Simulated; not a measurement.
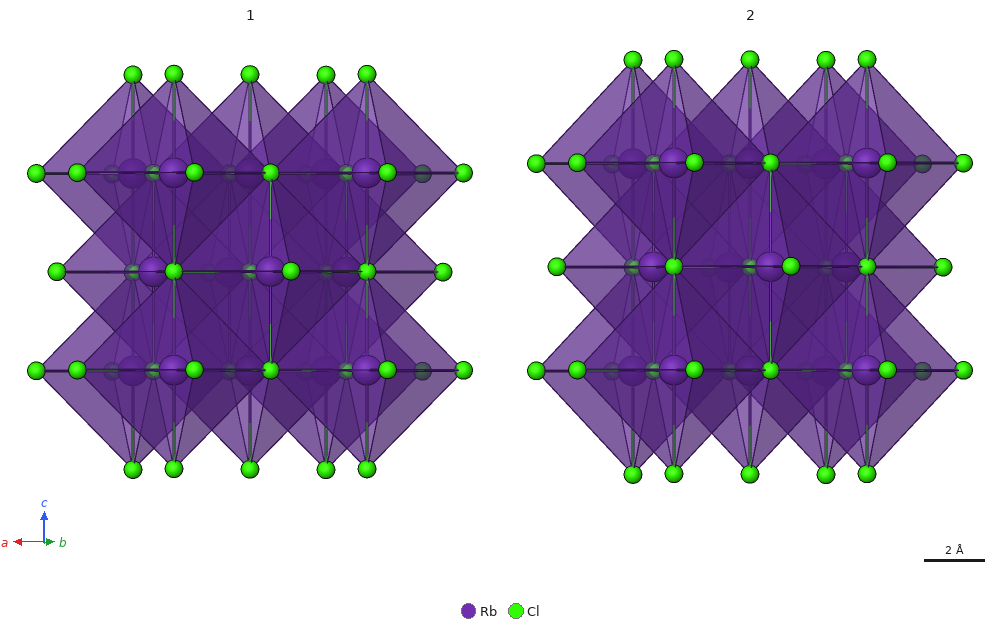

Two geometries of a crystal of RbCl (built on the rocksalt type) at its r2SCAN-relaxed geometry: one is the relaxed structure, the other was perturbed away from it. Style: polyhedral. Shown: the conventional cell (4 times the calculation's cell), from a free direction. Lengths and directions refer to the drawn axes.

Method: DFT, r2SCAN, plane waves, PAW. Set-up: plane-wave cutoff 500 eV; k-point mesh 6 × 6 × 6; occupations fixed; no spin polarisation.

Question: Which is the distorted one, and what does the distortion cost?

Answer: Structure 2 is the perturbed one. The cell is strained by +5.0 % along c and none across it (volume +5.0 %). The atoms were relaxed with r2SCAN under that strain, and this is a single point on that geometry. It costs 8.7 meV per atom. The pressure goes from 0.0 to −0.6 GPa. The principal stresses (compression positive) are −1.4 GPa along c and −0.2 GPa across it. All forces vanish by symmetry. The band gap: 5.56 eV before, 5.38 eV after. Among the bonded contacts that change: Cl–Rb 3.306 → 3.306 to 3.471 Å. The space group (tolerance 0.01 Å) goes from Fm-3m (No. 225) to I4/mmm (No. 139).

Cost: of two timed runs behind this (r2SCAN single point; inputs of 2 atoms), the shorter took 2.3 s of wall time and the longer 2.5 s, on 4 threads of Arm Neoverse V1. Launch command: `dft run input.yaml --threads 4 --pin off --max-ram 4608MiB --backend cpu --events-out ev --progress --plain --runs-dir out`. The hosts were shared, so the times are rough. The program was a development build.
